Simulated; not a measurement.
## Density-of-states calculation, with input and output: In3Ga2B3N8

- system: In3Ga2B3N8 (P1, 16 atoms in the cell)
- method: DFT PBE, scalar-relativistic, plane waves, PAW, no spin polarisation

The structure was built on a prototype by a generator; it need not be a known phase. It belongs to a series of runs on one base structure; here: elements placed on the zinc blende lattice with unlike neighbours, relaxed.

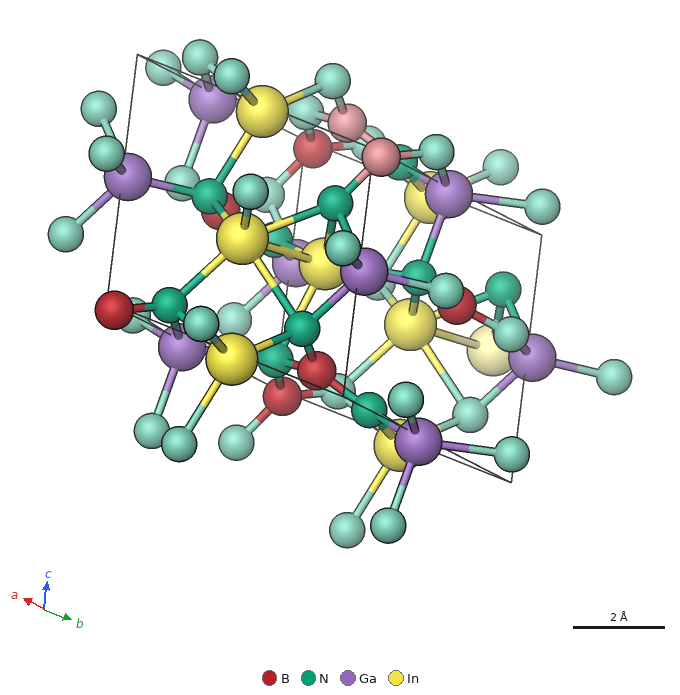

The structure (ball-and-stick view of the cell of the calculation, set on other vectors, seen at an oblique angle; neighbours outside the cell are drawn fainter).

Results in brief:

- outcome: converged
- space group (tolerance 0.01 Å): P1 (1)
- electrons treated: 114
- free energy: −27902.6250 eV
- Fermi energy: 9.879 eV
- gap on the k-point mesh: 1.19 eV
- pressure: 0.01 GPa
- largest force (length of the vector): 0.037 eV/Å
- hardware: 4 threads of Intel Xeon @ 2.70GHz, 189 GiB of memory available, shared host
- wall time: 53 s (CPU time 3.5 min)
- peak memory: 1.3 GiB

Input file:
```yaml
crystal:
  lattice:
    - [-4.179652, 4.925248, -0.265334]
    - [-3.847704, 0.066614, 4.643526]
    - [0.003381, 4.663296, 4.713521]
  atoms:
    - { symbol: B, position: [0.0241853875, 0.017109183, 0.061155196] }
    - { symbol: B, position: [0.9051977041, 0.0184671577, 0.5061973262] }
    - { symbol: B, position: [0.4365342598, 0.552804522, 0.5005007929] }
    - { symbol: "N", position: [0.9157174213, 0.8877374048, 0.3589464092] }
    - { symbol: "N", position: [0.4534312102, 0.8317432075, 0.334939648] }
    - { symbol: "N", position: [0.9668963517, 0.2829327745, 0.3870999974] }
    - { symbol: "N", position: [0.7871981839, 0.8577974253, 0.7969774971] }
    - { symbol: "N", position: [0.3835927872, 0.4106387958, 0.4089087874] }
    - { symbol: "N", position: [0.2640845831, 0.8894194333, 0.9361147519] }
    - { symbol: "N", position: [0.9086257384, 0.2795464516, 0.9099639979] }
    - { symbol: "N", position: [0.4192144487, 0.4223884021, 0.7838446667] }
    - { symbol: Ga, position: [0.4845646311, 0.0288464435, 0.9786523139] }
    - { symbol: Ga, position: [0.0228005762, 0.4593788774, 0.5218348844] }
    - { symbol: In, position: [0.0262083545, 0.5361866293, 0.9857971464] }
    - { symbol: In, position: [0.5458866837, 0.5168378072, 0.993620756] }
    - { symbol: In, position: [0.4818297847, 0.9948008021, 0.5195861723] }
basis:
  ecutwfc: 420
kpoints:
  mp_grid: { grid: [6, 6, 7] }
hamiltonian:
  xc: pbe
scf:
  occupations: { method: gaussian, width: 0.02 }
  n_extra_bands: 8
output:
  forces: true
  stress: true
  eigenvalues: true
  populations: true
  dos:
    method: { smearing: { sigma: 0.1, scheme: gaussian } }
    projected: true
    de: 0.02
  write_density: true
  write_potential: true
  elf: true
  volumetric_format: npy
```

Run as:
```bash
dft run input.yaml --threads 4 --pin off --max-ram 9216MiB --backend cpu --events-out ev --progress --plain --runs-dir out
```

The program's output:
```
scf.n_extra_bands = 8 over 57 filled bands (N_el = 114.0): the run solves 65 bands
Engine: dft, x86_64-unknown-linux-gnu
Pseudopotentials: kind: paw
Pseudopotential: B, paw, valence charge 3, recommended cutoff 420 eV (normal), B.paw
Pseudopotential: N, paw, valence charge 5, recommended cutoff 420 eV (normal), N.paw
Pseudopotential: Ga, paw, valence charge 13, recommended cutoff 420 eV (normal), Ga.paw
Pseudopotential: In, paw, valence charge 13, recommended cutoff 420 eV (normal), In.paw
Functional definition: PBE
  parameter kappa = 0.804
  parameter beta = 0.06672455060314922
  exchange = pbe_x(kappa = kappa, mu = beta*pi^2/3)
  correlation = pbe_c(beta = beta)
Crystal: 16 atoms, lattice volume = 183.358 Å³
Basis set: ecut = 420 eV, 3573 PW (Γ), exchange–correlation on 90×90×90 points (8 copies of the dense FFT grid, shifted against one another)
Bands: 65, of which v1, the nominal top of the filled ones, is band 57 counted from 1 (56 counted from 0)
Symmetry: 1 space group operations
Space group: P1 (ITA 1), of the structure as read, at distance tolerance 5.7e-5 Å
k-points: 128 of 252 (time reversal used)
Non-local potential: B, projectors of the file, l = 0: 2, l = 1: 2, l = 2: 1
Non-local potential: N, projectors of the file, l = 0: 2, l = 1: 2, l = 2: 1
Non-local potential: Ga, projectors of the file, l = 0: 2, l = 1: 2, l = 2: 3, l = 3: 1
Non-local potential: In, projectors of the file, l = 0: 2, l = 1: 2, l = 2: 2, l = 3: 2
PAW form: soft (Blöchl's): semilocal exchange-correlation on the pseudo side does not see the compensation charge
PAW one-centre angular grid: B, 110 points (default); XC on 64 Gauss nodes
PAW one-centre angular grid: N, 110 points (default); XC on 64 Gauss nodes
PAW one-centre angular grid: Ga, 590 points (default); XC on 64 Gauss nodes
PAW one-centre angular grid: In, 590 points (default); XC on 64 Gauss nodes
Initial density: superposition of atomic densities (neutral atoms: chi_scale 0, normalization atom), corrected by the library's trained network
Initial wavefunctions: pseudopotential atomic-orbital guess
Functional: x = pbe(κ = 0.804, μ = 0.2195149727645171), c = pbe(β = 0.06672455060314922)
SCF iter   1: F=—  HF=-27902.631415 eV  |F-HF|=—  |Δ(HF+E_count)|=         —  Δρ=4.71e-3  dr2=4.50e-2  ethr=1.77e-3  ⟨swp⟩=7.0  Hψ=35408  notcnv=0
preconditioner: auto → Resta (q_TF=auto, 2.521 Å⁻¹)  ε∞=5.5  [insulator: Δε(μ)=1.258 eV  Ē_g=13.745 eV  σ=0.020 eV  W_gap=1.00  n_scr=50 (ndim 8)  ℏωp=29.3 eV  f_vac=0.002  D(μ)=0.00/eV (n_scr^D=0)  ε∞_Penn≈5.5]
SCF iter   2: F=—  HF=-27902.625194 eV  |F-HF|=—  |Δ(HF+E_count)|=   6.22e-3  Δρ=2.08e-3  dr2=5.75e-3  ethr=3.95e-5  ⟨swp⟩=2.9  Hψ=13059  notcnv=0  defer=326
SCF iter   3: F=—  HF=-27902.625023 eV  |F-HF|=—  |Δ(HF+E_count)|=   1.70e-4  Δρ=9.79e-4  dr2=1.83e-3  ethr=5.04e-6  ⟨swp⟩=2.3  Hψ=12213  notcnv=0  defer=326
SCF iter   4: F=—  HF=-27902.624959 eV  |F-HF|=—  |Δ(HF+E_count)|=   6.42e-5  Δρ=2.01e-4  dr2=8.42e-5  ethr=1.61e-6  ⟨swp⟩=2.0  Hψ=11051  notcnv=0  defer=326
SCF iter   5: F=—  HF=-27902.625004 eV  |F-HF|=—  |Δ(HF+E_count)|=   4.50e-5  Δρ=1.26e-4  dr2=3.23e-5  ethr=7.39e-8  ⟨swp⟩=2.0  Hψ=14999  notcnv=0  defer=326
SCF iter   6: F=—  HF=-27902.625001 eV  |F-HF|=—  |Δ(HF+E_count)|=   3.08e-6  Δρ=3.44e-5  dr2=2.15e-6  ethr=2.83e-8  ⟨swp⟩=2.0  Hψ=14765  notcnv=0  defer=326
SCF iter   7: F=—  HF=-27902.625002 eV  |F-HF|=—  |Δ(HF+E_count)|=   7.26e-7  Δρ=1.24e-5  dr2=2.88e-7  ethr=1.89e-9  ⟨swp⟩=2.2  Hψ=14500  notcnv=0  defer=326
SCF iter   8: F=-27902.625002 eV  HF=-27902.625002 eV  |F-HF|=6.66e-9  |Δ(HF+E_count)|=   1.54e-7  Δρ=5.12e-6  dr2=5.04e-8  ethr=8.77e-11  ⟨swp⟩=13.8  Hψ=60135  notcnv=0
SCF 1 converged in 8 iterations: F = -27902.625002 eV  dr2 = 5.04e-8
  greatest PAW one-centre occupation: 0.996 electrons in one spin orbital (limit 2), on the Ga atom at site 12 (counted from 0), in its partial waves of l = 2
```

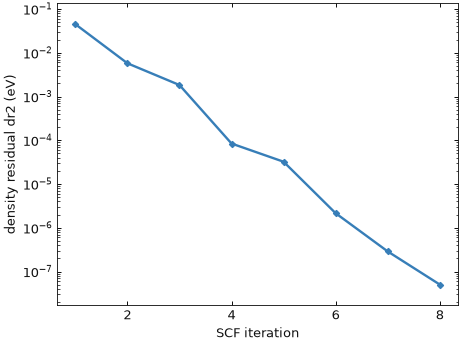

Convergence of the self-consistent field: density residual dr2 against the SCF iteration. The residual falls at every step.

```
SCF converged after 8 iterations
Free energy (F): -27902.625002 eV
Harris-Foulkes:  -27902.625002 eV  (|F-HF|=6.66e-9)
Internal energy: -27902.625002 eV  (E = F + TS)
E sigma→0 (E₀):  -27902.625002 eV
Fermi energy:    9.878506 eV
--- Per-component energies (eV) ---
  E_band       = -33.971366
  E_kinetic    = 2154.649354
  E_local      = -8775.842696  (includes V_loc(G=0)·N_el)
  E_nonlocal   = 2365.895371
  E_hartree    = 3638.307127
  E_xc         = -1354.518396
  E_vxc        = -1131.767168  (∫ρ·V_xc dr)
  E_paw        = -17715.521141  (= ΣΔE_a)
  E_vpaw       = -1923.515041  (= ΣTr[D̂ρ^β])
  E_aug_tail   = 0.000609  (compensation charges beyond the density's cutoff)
  E_ewald      = -8215.595230
  E_smearing   = -0.000000  (= −TS)
  E_closure    = 0.000000  (closes the sum)
  Σ components = -27902.625002   (vs F -27902.625002, Δ=0.00e0)
--- Forces (eV/Å), atoms counted from 1 ---
  atom   1  B     -0.00245940    -0.01346397     0.00436978
  atom   2  B      0.00690029     0.00289647     0.00074280
  atom   3  B     -0.01064633     0.00323180    -0.00898132
  atom   4  N      0.01180488     0.02994836    -0.01841194
  atom   5  N     -0.00642219    -0.00340119     0.01345184
  atom   6  N     -0.00398918    -0.00634576    -0.00660256
  atom   7  N     -0.00139135    -0.01023038    -0.00435188
  atom   8  N      0.00017184    -0.01229542     0.00283618
  atom   9  N      0.00420635     0.00105007     0.00732577
  atom  10  N      0.00113980     0.00461774     0.01004563
  atom  11  N     -0.00042937     0.01084101    -0.00174605
  atom  12  Ga     0.00324801    -0.00114247    -0.00120384
  atom  13  Ga    -0.00717070    -0.00336953     0.00513417
  atom  14  In     0.00294490    -0.00565560     0.00157756
  atom  15  In     0.00205002     0.00631931    -0.00196213
  atom  16  In     0.00000226    -0.00299198    -0.00225997
  max |Σ_I F_I| component: 4.02e-5 eV/Å
--- Stress (GPa, compression-positive) ---
       -0.089317      -0.028384       0.036299
       -0.028379       0.039448      -0.032977
        0.036305      -0.032974       0.077324
  P = ⅓ Tr σ = 0.0092 GPa (0.092 kbar)
--- Band table (eV; the first three rows and the last of 128) ---
  k-point 0: bands = ["-7.3377", "-6.7889", "-6.3548", "-5.9706", "-5.6955", "-5.5552", "-5.5394", "-5.4763", "-4.8405", "-4.7605", "-4.6638", "-4.6205", "-4.5997", "-4.5592", "-4.5306", "-4.5148", "-4.4992", "-4.4673", "-4.4341", "-4.4235", "-4.3941", "-4.3632", "-4.3514", "-4.3249", "-4.2599", "-4.1937", "-3.9385", "-3.8048", "-3.5019", "-3.4631", "-3.4182", "-3.3379", "-3.0488", "1.4784", "1.7036", "1.9515", "2.7411", "2.8219", "3.1570", "4.0888", "4.7270", "4.7468", "5.3494", "5.7936", "6.3010", "6.6043", "6.9069", "7.1493", "7.3183", "7.5333", "7.6955", "8.1588", "8.2576", "8.4545", "8.5652", "8.9977", "9.1472", "10.4739", "12.0216", "12.7888", "12.9194", "13.0561", "13.4654", "13.7681", "14.2778"]
  k-point 1: bands = ["-7.2836", "-6.7820", "-6.3609", "-5.9623", "-5.7133", "-5.5828", "-5.5450", "-5.4644", "-4.8340", "-4.7567", "-4.6635", "-4.6244", "-4.5977", "-4.5613", "-4.5404", "-4.5206", "-4.5020", "-4.4711", "-4.4450", "-4.4296", "-4.4046", "-4.3796", "-4.3514", "-4.3313", "-4.2600", "-4.2103", "-4.0051", "-3.7920", "-3.6093", "-3.4941", "-3.3805", "-3.2390", "-3.0194", "1.5173", "1.8560", "2.1027", "2.6821", "2.8459", "3.3699", "4.2057", "4.5316", "4.7148", "5.3229", "5.6433", "6.2262", "6.5486", "6.7647", "7.0121", "7.3755", "7.4727", "7.7750", "8.0372", "8.2483", "8.4205", "8.6370", "8.7620", "8.9913", "10.8569", "12.0788", "12.7883", "12.9754", "13.2458", "13.6150", "13.8609", "14.4276"]
  k-point 2: bands = ["-7.1385", "-6.7718", "-6.3838", "-5.9432", "-5.7599", "-5.6483", "-5.5476", "-5.4502", "-4.8101", "-4.7526", "-4.6605", "-4.6326", "-4.5936", "-4.5743", "-4.5531", "-4.5347", "-4.5056", "-4.4801", "-4.4723", "-4.4425", "-4.4208", "-4.4055", "-4.3713", "-4.3393", "-4.2669", "-4.2524", "-4.1646", "-3.7946", "-3.6831", "-3.5700", "-3.2994", "-3.0745", "-2.9941", "1.5972", "2.1342", "2.5127", "2.6655", "3.1476", "3.6306", "4.1262", "4.4608", "4.5921", "5.0923", "5.4853", "5.9817", "6.2941", "6.5840", "6.8448", "7.2643", "7.4596", "7.6919", "7.9549", "8.0873", "8.3014", "8.5500", "8.7007", "8.8802", "11.4642", "12.1859", "12.7663", "13.2248", "13.6084", "13.8856", "14.1494", "14.7504"]
  k-point 127: bands = ["-7.0833", "-6.7095", "-6.3772", "-6.0315", "-5.7067", "-5.6407", "-5.5323", "-5.4739", "-4.8821", "-4.7097", "-4.6543", "-4.6045", "-4.5960", "-4.5657", "-4.5457", "-4.5249", "-4.5036", "-4.4947", "-4.4633", "-4.4446", "-4.4388", "-4.4008", "-4.3898", "-4.3675", "-4.3523", "-4.2399", "-4.1460", "-3.9481", "-3.6591", "-3.5176", "-3.3416", "-3.1219", "-3.0354", "1.8389", "2.0280", "2.4558", "2.6668", "3.3160", "3.7846", "4.5965", "4.7108", "5.0564", "5.2099", "5.5193", "5.8608", "6.1574", "6.3730", "6.6386", "6.8683", "7.1818", "7.3389", "7.7910", "7.8995", "8.1182", "8.3303", "8.8746", "9.0227", "11.7758", "12.1715", "12.7894", "13.4051", "13.6020", "13.9241", "14.1697", "14.6702"]
--- Löwdin populations: 16 sites ---
  site symbol       q [e]
     0      B      2.7011
     1      B      2.7203
     2      B      2.7185
     3      N      5.4758
     4      N      5.6203
     5      N      5.6240
     6      N      5.6525
     7      N      5.6565
     8      N      5.6587
     9      N      5.6259
    10      N      5.6409
    11     Ga     12.2295
    12     Ga     12.2247
    13     In     11.9930
    14     In     12.0749
    15     In     12.0151
  spilling = 0.003230 (of n_electrons = 114.000000)
```

File populations.tsv:
```
# site	symbol	l	j	q
# orbitals = lowdin
# n_electrons = 114.000000
# spilling = 0.003230
0	B	0_2S	-	0.658566
0	B	1_2P	-	2.042554
1	B	0_2S	-	0.657085
1	B	1_2P	-	2.063183
2	B	0_2S	-	0.649775
2	B	1_2P	-	2.068755
3	N	0_2S	-	1.325289
3	N	1_2P	-	4.150520
4	N	0_2S	-	1.333969
4	N	1_2P	-	4.286282
5	N	0_2S	-	1.344479
5	N	1_2P	-	4.279533
6	N	0_2S	-	1.384604
6	N	1_2P	-	4.267942
7	N	0_2S	-	1.372142
7	N	1_2P	-	4.284372
8	N	0_2S	-	1.400055
8	N	1_2P	-	4.258655
9	N	0_2S	-	1.379681
9	N	1_2P	-	4.246200
10	N	0_2S	-	1.405159
10	N	1_2P	-	4.235784
11	Ga	0_4S	-	0.844168
11	Ga	1_4P	-	1.407723
11	Ga	2_3D	-	9.977605
12	Ga	0_4S	-	0.864753
12	Ga	1_4P	-	1.377371
12	Ga	2_3D	-	9.982526
13	In	0_5S	-	0.807627
13	In	1_5P	-	1.211135
13	In	2_4D	-	9.974281
14	In	0_5S	-	0.769351
14	In	1_5P	-	1.330569
14	In	2_4D	-	9.975002
15	In	0_5S	-	0.791851
15	In	1_5P	-	1.255264
15	In	2_4D	-	9.967974
```

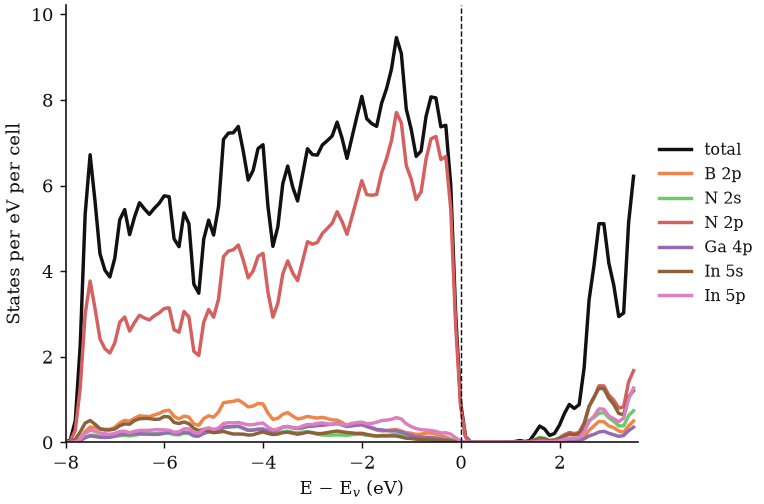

Density of states (projected on Löwdin-orthogonalised atomic shells), with energies from the valence-band top. There is a gap of 1.19 eV on the k-point mesh.

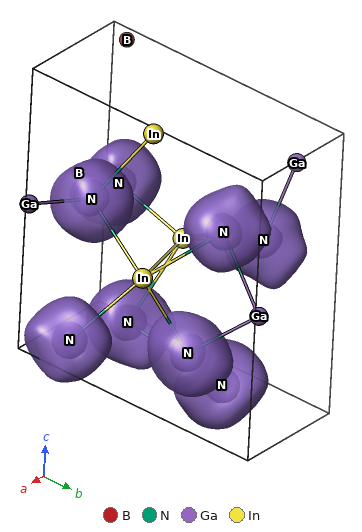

Isosurface of the electron localisation function at 0.65 (purple), seen slightly off an axis. Core shells and regions of very low density are left out. Sticks mark near contacts. The outline is the cell set on symmetry axes. Along the contacts the grid gives the following. Ga–N (1.90 Å): the ELF is about 0.50 at the midpoint. In a PAW calculation such maps are meaningful between the atoms, not at the nuclei.

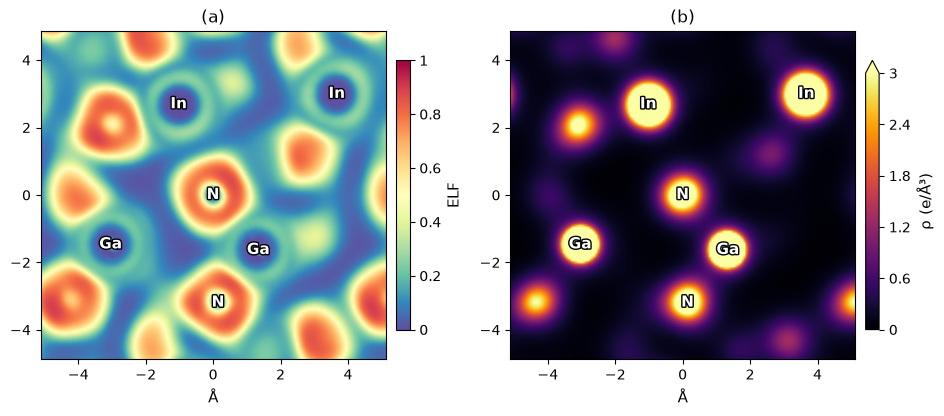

(a) electron localisation function; (b) valence charge density (pseudo) on the (111) plane of the conventional cell. The section cuts through N, Ga and In sites. Ga–N (1.96 Å): the density is about 0.73 e/Å³ at the midpoint; the ELF is about 0.50 at the midpoint. Away from the nuclei the density in this plane falls to 0.03 e/Å³ at its lowest.

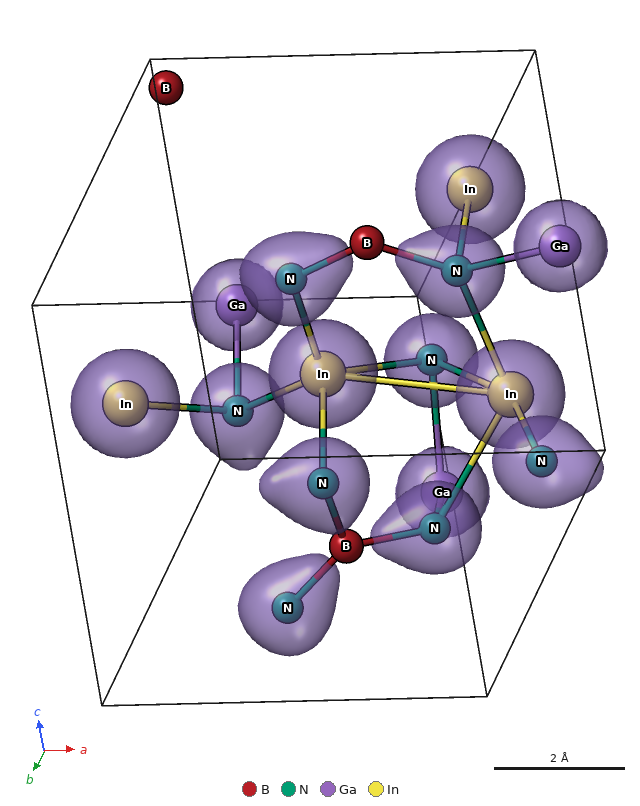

Isosurface of the valence charge density (pseudo) at 1 e/Å³ (purple), seen at an oblique angle. Sticks mark near contacts. The outline is the cell set on symmetry axes. At this value the density breaks into separate islands; it holds about 60 % of the electrons treated as valence (semicore included). It is pinched off along the Ga–N (1.90 Å), In–N (2.05 Å) and In–In (2.95 Å) contacts. On the grid the lowest density along these lines, outside the cores, is 1.7 e/Å³ (B–N, 1.42 Å), 0.79 e/Å³ (Ga–N, 1.90 Å), 0.73 e/Å³ (In–N, 2.05 Å) and 0.17 e/Å³ (In–In, 2.95 Å).
